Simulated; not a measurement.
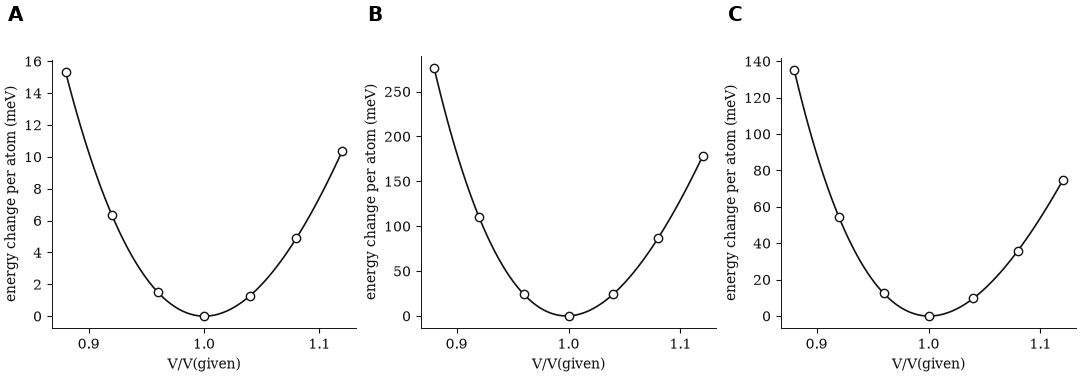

Each panel shows the energy change per atom against V/V(given) for one of these solids: Au, P6_3/mmc (No. 194), 18.5 Å³/atom; Ir, Fm-3m (No. 225), 14.7 Å³/atom; Na, Im-3m (No. 229), 39.4 Å³/atom.

How it was computed, with an electronic-structure code: plane-wave DFT, scalar-relativistic PAW made under PBE with cores redone for the functional, no dispersion; the given relaxed cell is scaled uniformly, energy at zero smearing counts from the unscaled cell, pressure at the given Fermi-Dirac smearing is positive in compression. Level: RPBE, no spin polarisation.

Question: Which panel belongs to which solid?

Answer: A is Na (energy change per atom from 0.00 meV to 15.32 meV, V0 39.4 Å³/atom, B0 7.05 GPa); B is Ir (energy change per atom from 0 meV to 276 meV, V0 14.67 Å³/atom, B0 332 GPa); C is Au (energy change per atom from 0 meV to 135 meV, V0 18.53 Å³/atom, B0 119 GPa).

Cost: 21 timed runs behind this (RPBE equation of state) took 0.59 to 6.9 s of wall time each (median 1.4 s), on 2 to 4 threads (processor not recorded). The program was a development build.
